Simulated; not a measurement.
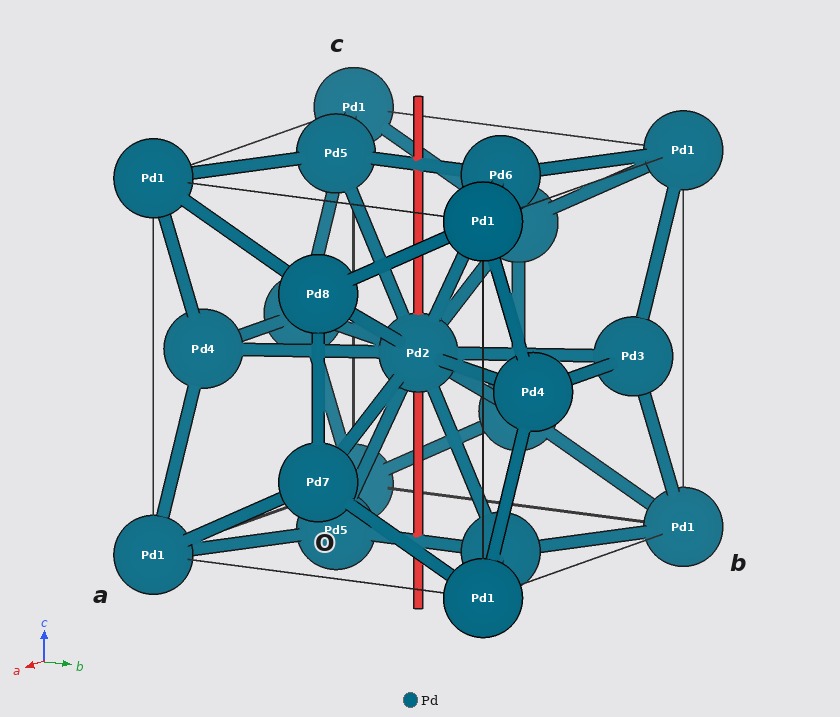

Crystal: Pd, the input geometry of an electronic-structure calculation (not necessarily at equilibrium); the starting structure was generated, so it need not be a known form of this composition. The coloured rod is the axis of a symmetry operation of the crystal. The drawing is computed from the coordinates (standard cell, symmetry found to 0.002 Å).

a = 5.015 Å, b = 5.015 Å, c = 5.015 Å, α = 90.00°, β = 90.00°, γ = 90.00°.

```json
{"atom": "Pd1", "x": "0.0000", "y": "0.0000", "z": "0.0000"}
{"atom": "Pd2", "x": "0.5000", "y": "0.5000", "z": "0.5000"}
{"atom": "Pd3", "x": "0.2500", "y": "0.0000", "z": "0.5000"}
{"atom": "Pd4", "x": "0.7500", "y": "0.0000", "z": "0.5000"}
{"atom": "Pd5", "x": "0.5000", "y": "0.2500", "z": "0.0000"}
{"atom": "Pd6", "x": "0.5000", "y": "0.7500", "z": "0.0000"}
{"atom": "Pd7", "x": "0.0000", "y": "0.5000", "z": "0.2500"}
{"atom": "Pd8", "x": "0.0000", "y": "0.5000", "z": "0.7500"}
```

Take the operation x, y, z → −x+1, −y+1, z.

What kind of operation is it, and where does it lie?

Answer. It is a 2-fold rotation, about the line along [0 0 1] through (1/2, 1/2, 1/2).

Onto which atom does it carry each atom (up to whole multiples of a, b and c)?

Answer. Pd1 → Pd1, Pd2 → Pd2, Pd3 → Pd4, Pd4 → Pd3, Pd5 → Pd6, Pd6 → Pd5, Pd7 → Pd7, Pd8 → Pd8.

Cost: the calculation behind this (8 atoms in its input) needed 26 s (wall time) on 2 threads (processor not recorded). The program was a development build.
